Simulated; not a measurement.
## Geometry relaxation, with input and output: BeTe (part 1 of 2)

The run: geometry relaxation of BeTe (P6₃/mmc, 4 atoms in the cell). Method and program: DFT, PBE, plane waves, PAW, no spin polarisation.

The structure was built on a prototype by a generator. Figures and captions count atoms from 1; the log counts them from 0 in places.

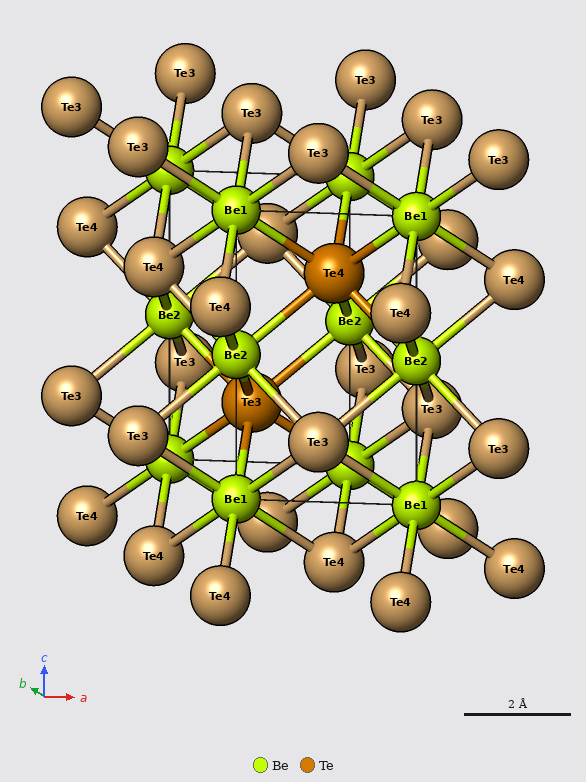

Figure 1. The starting structure (ball-and-stick view of the cell of the calculation, seen slightly off an axis; neighbours outside the cell are drawn fainter; atoms are numbered from 1 in the order of the input).

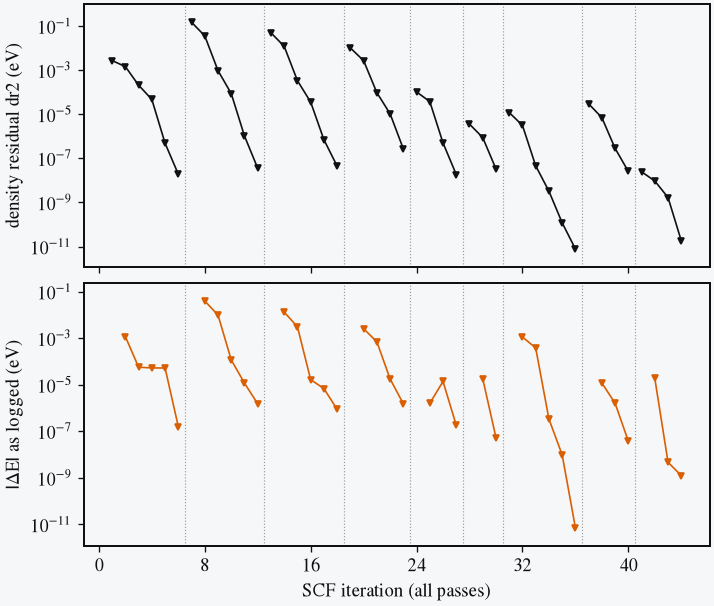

Figure 2. Convergence of the self-consistent field: density residual dr2 and size of the energy change against the SCF iteration. The dotted lines part the SCF passes of the relaxation: geometry steps, rejected trials and re-solves on a re-selected basis. The 9 passes take 3 to 6 iterations each, 44 in all.

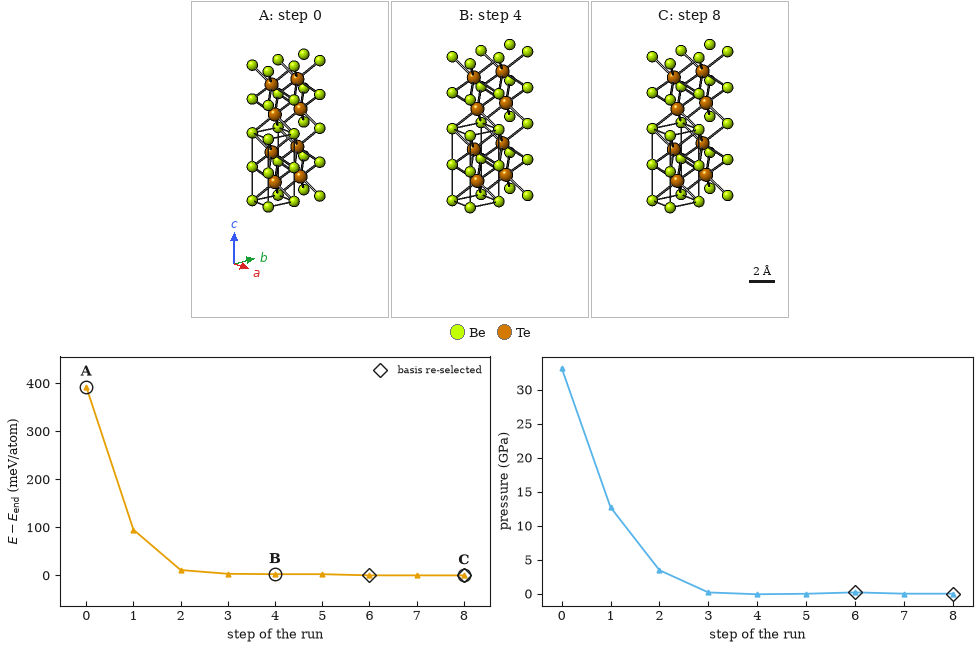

Figure 3. Frames of the relaxation (ball-and-stick view of the cell of the calculation, repeated 1 × 2 × 2, seen slightly off an axis) above the curves, on which the letters mark them (the first geometry is step 0 here and step 1 in the log).

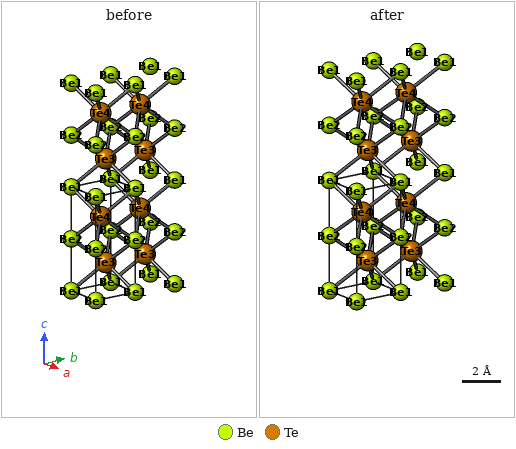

Figure 4. Before (left) and after (right) the relaxation, at one scale (ball-and-stick view of the cell of the calculation, repeated 1 × 2 × 2, seen slightly off an axis). Over 6 geometry steps the energy falls by 393 meV per atom. All forces vanish by symmetry, so only the cell relaxes. The pressure goes from 33.21 to 0.01 GPa. No atom moves by more than 0.005 Å relative to the cell. Cell: a = b 3.458 → 3.861 Å (+11.6 %), c 5.637 → 5.990 Å (+6.3 %). Volume +32.4 %. Distances before and after: Be1–Te3 2.444 → 2.685 Å. Among the angles that change: Be1–Te3–Be2 70.4° → 67.8°. The space group stays P6_3/mmc (No. 194). The energy change given includes the shifts at the re-selections in mid-walk, which come without any move. A last SCF at the same geometry on a re-selected plane-wave basis shifts the energy by next to nothing (0.0 meV per atom). (Atoms are counted from 1 in the order of the input.)

The input and output of the run follow.

### The input
```yaml
crystal:
  lattice:
    - [3.45839301, 0.0, 0.0]
    - [-1.729196505, 2.9950562029, 0.0]
    - [0.0, 0.0, 5.6371806063]
  atoms:
    - { symbol: Be, position: [0.0, 0.0, 0.0] }
    - { symbol: Be, position: [0.0, 0.0, 0.5] }
    - { symbol: Te, position: [0.3333333333, 0.6666666667, 0.25] }
    - { symbol: Te, position: [0.6666666667, 0.3333333333, 0.75] }
kpoints:
  mp_grid: { grid: [12, 12, 4] }
hamiltonian:
  xc: pbe
scf:
  occupations: { method: fermi_dirac, width: 0.02 }
relax:
  f_tol: 0.005
  cell: {}
```

Launch command:
```bash
dft run input.yaml --threads 2 --pin off --max-ram 2211MiB --backend cpu --events-out ev --progress --plain --runs-dir out
```

### What the program printed
```
Engine: dft, aarch64-unknown-linux-gnu
Pseudopotentials: kind: paw
Pseudopotential: Be, paw, valence charge 2, recommended cutoff 420 eV (normal), Be.paw
Pseudopotential: Te, paw, valence charge 16, recommended cutoff 420 eV (normal), Te.paw
Functional definition: PBE
  parameter kappa = 0.804
  parameter beta = 0.06672455060314922
  exchange = pbe_x(kappa = kappa, mu = beta*pi^2/3)
  correlation = pbe_c(beta = beta)
Crystal: 4 atoms, lattice volume = 58.390 Å³
Basis set: ecut = 420 eV, 1105 PW (Γ), exchange–correlation on 48×48×80 points (8 copies of the dense FFT grid, shifted against one another)
Bands: 22, of which v1, the nominal top of the filled ones, is band 18 counted from 1 (17 counted from 0)
Symmetry: 24 space group operations
Space group: P63/mmc (ITA 194), of the structure as read, at distance tolerance 3.9e-5 Å
k-points: 57 of 576
Non-local potential: Be, projectors of the file, l = 0: 2, l = 1: 2, l = 2: 1
Non-local potential: Te, projectors of the file, l = 0: 2, l = 1: 2, l = 2: 2, l = 3: 2
PAW form: soft (Blöchl's): semilocal exchange-correlation on the pseudo side does not see the compensation charge
PAW one-centre angular grid: Be, 110 points (default); XC on 64 Gauss nodes
PAW one-centre angular grid: Te, 590 points (default); XC on 64 Gauss nodes
Initial density: superposition of atomic densities (neutral atoms: chi_scale 0, normalization atom), corrected by the library's trained network
Initial wavefunctions: pseudopotential atomic-orbital guess
Functional: x = pbe(κ = 0.804, μ = 0.2195149727645171), c = pbe(β = 0.06672455060314922)
SCF iter   1: F=—  HF=-14143.358926 eV  |F-HF|=—  |Δ(HF+E_count)|=         —  Δρ=2.35e-3  dr2=2.71e-3  ethr=1.77e-3  ⟨swp⟩=6.8  Hψ=6325  notcnv=0
preconditioner: auto → Kerker (q_TF=auto, 2.517 Å⁻¹)  [metal: Δε(μ)=0.039 eV  Ē_g=9.603 eV  σ=0.020 eV  W_gap=0.45  n_scr=22 (ndim 8)  ℏωp=19.4 eV  f_vac=0.000  D(μ)=1.04/eV (n_scr^D=2)]
SCF iter   2: F=—  HF=-14143.357759 eV  |F-HF|=—  |Δ(HF+E_count)|=   1.17e-3  Δρ=1.64e-3  dr2=1.44e-3  ethr=7.52e-6  ⟨swp⟩=2.0  Hψ=2752  notcnv=0  defer=1
SCF iter   3: F=—  HF=-14143.357816 eV  |F-HF|=—  |Δ(HF+E_count)|=   5.67e-5  Δρ=5.49e-4  dr2=2.08e-4  ethr=3.99e-6  ⟨swp⟩=2.9  Hψ=2412  notcnv=0  defer=1
SCF iter   4: F=—  HF=-14143.357763 eV  |F-HF|=—  |Δ(HF+E_count)|=   5.25e-5  Δρ=2.86e-4  dr2=4.68e-5  ethr=5.79e-7  ⟨swp⟩=2.8  Hψ=2057  notcnv=0  defer=1
SCF iter   5: F=—  HF=-14143.357711 eV  |F-HF|=—  |Δ(HF+E_count)|=   5.23e-5  Δρ=3.05e-5  dr2=4.85e-7  ethr=1.30e-7  ⟨swp⟩=2.0  Hψ=2279  notcnv=0  defer=1
SCF iter   6: F=-14143.357711 eV  HF=-14143.357711 eV  |F-HF|=6.26e-9  |Δ(HF+E_count)|=   1.59e-7  Δρ=5.50e-6  dr2=1.91e-8  ethr=2.78e-10  ⟨swp⟩=4.2  Hψ=4015  notcnv=0
SCF 1 converged in 6 iterations: F = -14143.357711 eV  dr2 = 1.91e-8
  greatest PAW one-centre occupation: 0.998 electrons in one spin orbital (limit 2), on the Te atom at site 3 (counted from 0), in its partial waves of l = 2
relax step   1: F+E_penalty+E_count = -14143.35771132 eV  Δ(F+E_penalty+E_count) = +0.000e0 eV  max|allowed force component| = 2.313e-18 eV/Å  Δτ_max = 0.0000 Å  P = +33.209 GPa  Ω = 58.390 Å³  (6 SCF iters, dr2 threshold 1.00e-7 eV, accepted)
Crystal: 4 atoms, lattice volume = 67.061 Å³
Basis set: ecut = 420 eV, 1315 PW (Γ), exchange–correlation on 48×48×80 points (8 copies of the dense FFT grid, shifted against one another)
Initial density: handed on by an earlier stage of this run
Initial wavefunctions: those handed on with the density
iter 1 solved again at ethr=4.10e-4 eV; its pass at ethr=3.10e-3 eV (dr2=1.47e-1 eV) is discarded
SCF iter   1: F=—  HF=-14144.598152 eV  |F-HF|=—  |Δ(HF+E_count)|=         —  Δρ=1.07e-2  dr2=1.48e-1  ethr=4.10e-4  ⟨swp⟩=1.0  Hψ=8268  notcnv=0
preconditioner: auto → Resta (q_TF=auto, 2.460 Å⁻¹)  ε∞=5.0  [insulator: Δε(μ)=0.084 eV  Ē_g=9.021 eV  σ=0.020 eV  W_gap=0.60  n_scr=22 (ndim 8)  ℏωp=18.1 eV  f_vac=0.000  D(μ)=0.65/eV (n_scr^D=2)  ε∞_Penn≈5.0]
SCF iter   2: F=—  HF=-14144.558609 eV  |F-HF|=—  |Δ(HF+E_count)|=   3.95e-2  Δρ=5.22e-3  dr2=3.56e-2  ethr=4.10e-4  ⟨swp⟩=2.1  Hψ=1667  notcnv=0
SCF iter   3: F=—  HF=-14144.548787 eV  |F-HF|=—  |Δ(HF+E_count)|=   9.82e-3  Δρ=1.02e-3  dr2=9.48e-4  ethr=9.88e-5  ⟨swp⟩=2.2  Hψ=1880  notcnv=0
SCF iter   4: F=—  HF=-14144.548902 eV  |F-HF|=—  |Δ(HF+E_count)|=   1.16e-4  Δρ=2.96e-4  dr2=8.60e-5  ethr=2.63e-6  ⟨swp⟩=2.5  Hψ=1699  notcnv=0
SCF iter   5: F=—  HF=-14144.548891 eV  |F-HF|=—  |Δ(HF+E_count)|=   1.17e-5  Δρ=5.06e-5  dr2=1.03e-6  ethr=2.39e-7  ⟨swp⟩=2.3  Hψ=1901  notcnv=0
SCF iter   6: F=-14144.548892 eV  HF=-14144.548892 eV  |F-HF|=2.64e-8  |Δ(HF+E_count)|=   1.51e-6  Δρ=7.63e-6  dr2=3.55e-8  ethr=1.11e-9  ⟨swp⟩=4.7  Hψ=4084  notcnv=0
SCF 2 converged in 6 iterations: F = -14144.548892 eV  dr2 = 3.55e-8
relax step   2: F+E_penalty+E_count = -14144.54889231 eV  Δ(F+E_penalty+E_count) = -1.191e0 eV  max|allowed force component| = 4.210e-18 eV/Å  Δτ_max = 0.0000 Å  P = +12.714 GPa  Ω = 67.061 Å³  energy of the carried Pulay correction = -2.288e-3 eV  (6 SCF iters, dr2 threshold 4.00e-7 eV, accepted)
Crystal: 4 atoms, lattice volume = 73.737 Å³
Basis set: ecut = 420 eV, 1459 PW (Γ), exchange–correlation on 48×48×80 points (8 copies of the dense FFT grid, shifted against one another)
iter 1 solved again at ethr=1.36e-4 eV; its pass at ethr=3.10e-3 eV (dr2=4.89e-2 eV) is discarded
SCF iter   1: F=—  HF=-14144.901352 eV  |F-HF|=—  |Δ(HF+E_count)|=         —  Δρ=5.76e-3  dr2=4.92e-2  ethr=1.36e-4  ⟨swp⟩=1.4  Hψ=8344  notcnv=0
preconditioner: auto → Resta (q_TF=auto, 2.421 Å⁻¹)  ε∞=5.1  [insulator: Δε(μ)=0.139 eV  Ē_g=8.556 eV  σ=0.020 eV  W_gap=0.85  n_scr=22 (ndim 8)  ℏωp=17.3 eV  f_vac=0.000  D(μ)=0.17/eV (n_scr^D=0)  ε∞_Penn≈5.1]
SCF iter   2: F=—  HF=-14144.888302 eV  |F-HF|=—  |Δ(HF+E_count)|=   1.31e-2  Δρ=2.87e-3  dr2=1.20e-2  ethr=1.36e-4  ⟨swp⟩=2.1  Hψ=1690  notcnv=0
SCF iter   3: F=—  HF=-14144.885198 eV  |F-HF|=—  |Δ(HF+E_count)|=   3.10e-3  Δρ=5.82e-4  dr2=3.33e-4  ethr=3.33e-5  ⟨swp⟩=2.1  Hψ=1832  notcnv=0
SCF iter   4: F=—  HF=-14144.885181 eV  |F-HF|=—  |Δ(HF+E_count)|=   1.65e-5  Δρ=1.77e-4  dr2=3.55e-5  ethr=9.25e-7  ⟨swp⟩=2.6  Hψ=2171  notcnv=0
SCF iter   5: F=—  HF=-14144.885188 eV  |F-HF|=—  |Δ(HF+E_count)|=   6.85e-6  Δρ=3.55e-5  dr2=7.01e-7  ethr=9.86e-8  ⟨swp⟩=2.8  Hψ=2243  notcnv=0
SCF iter   6: F=-14144.885189 eV  HF=-14144.885189 eV  |F-HF|=2.10e-8  |Δ(HF+E_count)|=   8.77e-7  Δρ=7.18e-6  dr2=4.44e-8  ethr=1.11e-9  ⟨swp⟩=4.6  Hψ=4071  notcnv=0
SCF 3 converged in 6 iterations: F = -14144.885189 eV  dr2 = 4.44e-8
relax step   3: F+E_penalty+E_count = -14144.88518920 eV  Δ(F+E_penalty+E_count) = -3.363e-1 eV  max|allowed force component| = 4.987e-18 eV/Å  Δτ_max = 0.0000 Å  P = +3.462 GPa  Ω = 73.737 Å³  energy of the carried Pulay correction = -3.836e-3 eV  (6 SCF iters, dr2 threshold 4.00e-7 eV, accepted)
Crystal: 4 atoms, lattice volume = 76.878 Å³
Basis set: ecut = 420 eV, 1497 PW (Γ), exchange–correlation on 48×48×80 points (8 copies of the dense FFT grid, shifted against one another)
iter 1 solved again at ethr=2.72e-5 eV; its pass at ethr=3.10e-3 eV (dr2=9.78e-3 eV) is discarded
SCF iter   1: F=—  HF=-14144.919830 eV  |F-HF|=—  |Δ(HF+E_count)|=         —  Δρ=2.50e-3  dr2=1.01e-2  ethr=2.72e-5  ⟨swp⟩=1.3  Hψ=7315  notcnv=0
preconditioner: auto → Resta (q_TF=auto, 2.404 Å⁻¹)  ε∞=5.1  [insulator: Δε(μ)=0.059 eV  Ē_g=8.324 eV  σ=0.020 eV  W_gap=0.62  n_scr=22 (ndim 8)  ℏωp=16.9 eV  f_vac=0.000  D(μ)=0.54/eV (n_scr^D=2)  ε∞_Penn≈5.1]
SCF iter   2: F=—  HF=-14144.917289 eV  |F-HF|=—  |Δ(HF+E_count)|=   2.54e-3  Δρ=1.30e-3  dr2=2.69e-3  ethr=2.72e-5  ⟨swp⟩=2.1  Hψ=1659  notcnv=0
SCF iter   3: F=—  HF=-14144.916590 eV  |F-HF|=—  |Δ(HF+E_count)|=   6.99e-4  Δρ=2.87e-4  dr2=9.50e-5  ethr=7.46e-6  ⟨swp⟩=2.0  Hψ=1822  notcnv=0
SCF iter   4: F=—  HF=-14144.916607 eV  |F-HF|=—  |Δ(HF+E_count)|=   1.78e-5  Δρ=9.63e-5  dr2=1.05e-5  ethr=2.64e-7  ⟨swp⟩=3.0  Hψ=2423  notcnv=0
SCF iter   5: F=-14144.916609 eV  HF=-14144.916609 eV  |F-HF|=3.71e-7  |Δ(HF+E_count)|=   1.52e-6  Δρ=2.51e-5  dr2=2.70e-7  ethr=1.11e-9  ⟨swp⟩=3.0  Hψ=5566  notcnv=0
SCF 4 converged in 5 iterations: F = -14144.916609 eV  dr2 = 2.70e-7
relax step   4: F+E_penalty+E_count = -14144.91660924 eV  Δ(F+E_penalty+E_count) = -3.142e-2 eV  max|allowed force component| = 6.072e-18 eV/Å  Δτ_max = 0.0000 Å  P = +0.195 GPa  Ω = 76.878 Å³  energy of the carried Pulay correction = -4.524e-3 eV  (5 SCF iters, dr2 threshold 4.00e-7 eV, accepted)
Crystal: 4 atoms, lattice volume = 77.182 Å³
iter 1 solved again at ethr=3.28e-7 eV; its pass at ethr=3.10e-3 eV (dr2=1.18e-4 eV) is discarded
SCF iter   1: F=—  HF=-14144.919862 eV  |F-HF|=—  |Δ(HF+E_count)|=         —  Δρ=4.67e-4  dr2=1.03e-4  ethr=3.28e-7  ⟨swp⟩=3.0  Hψ=8220  notcnv=0
preconditioner: auto → Resta (q_TF=auto, 2.403 Å⁻¹)  ε∞=5.2  [insulator: Δε(μ)=0.109 eV  Ē_g=8.288 eV  σ=0.020 eV  W_gap=0.82  n_scr=22 (ndim 8)  ℏωp=16.9 eV  f_vac=0.000  D(μ)=0.23/eV (n_scr^D=0)  ε∞_Penn≈5.2]
SCF iter   2: F=—  HF=-14144.919860 eV  |F-HF|=—  |Δ(HF+E_count)|=   1.59e-6  Δρ=2.80e-4  dr2=3.74e-5  ethr=2.86e-7  ⟨swp⟩=1.0  Hψ=1254  notcnv=0
SCF iter   3: F=—  HF=-14144.919874 eV  |F-HF|=—  |Δ(HF+E_count)|=   1.38e-5  Δρ=2.48e-5  dr2=4.98e-7  ethr=1.04e-7  ⟨swp⟩=2.0  Hψ=1568  notcnv=0
SCF iter   4: F=-14144.919874 eV  HF=-14144.919874 eV  |F-HF|=6.05e-9  |Δ(HF+E_count)|=   1.81e-7  Δρ=5.29e-6  dr2=1.84e-8  ethr=1.11e-9  ⟨swp⟩=4.0  Hψ=3979  notcnv=0
SCF 5 converged in 4 iterations: F = -14144.919874 eV  dr2 = 1.84e-8
```

Timing: the PBE relaxation behind this (4 atoms in its input) took 32 s of wall time on 2 threads of Arm Neoverse N1, with a peak memory of 0.39 GiB. The host was shared, and the program was a development build.
